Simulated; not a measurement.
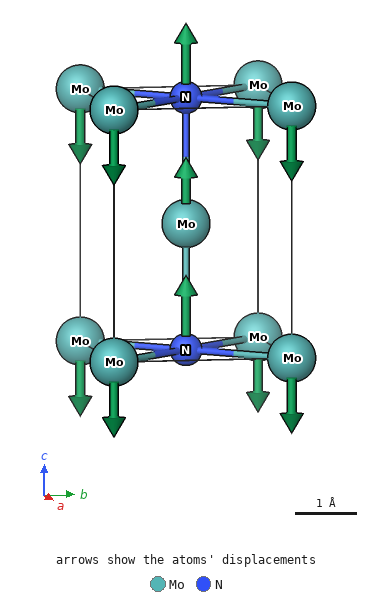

One vibrational mode of crystalline Mo2N (a generated structure) at the zone centre. The green arrows are the displacements of the atoms (eigenvector over the root of the mass), of arbitrary overall length and sign. The picture is a ball-and-stick view of the cell of the calculation, seen slightly off an axis.

The calculation used DFT PBE, scalar-relativistic, plane waves, PAW. Set-up: plane-wave cutoff 420 eV; k-point mesh 16 × 16 × 12; occupations fermi dirac; smearing width 0.15 eV; no spin polarisation.

The frequencies depend somewhat on the k-mesh and the smearing.

Describe the mode and give its frequency.

This is the A₂u mode at 112 cm⁻¹, optical level 2 of 4, counted from below, infrared-active by symmetry. The N and Mo (1d) sublattices move against the Mo (1a) sublattice, along c; it mainly bends the Mo–N bonds; the kinetic energy is shared as Mo 91 %, N 9 %. The crystal is a metal, so free carriers screen the infrared response.

Run time: the PBE phonon run behind this needed 4 min on one thread of Arm Neoverse V2, with a peak memory of 1.5 GiB. The command was `dft run input.yaml --threads 1 --pin off --max-ram 3072MiB --backend cpu --events-out ev --progress --plain --runs-dir out`. The host was shared, and the program was a development build.
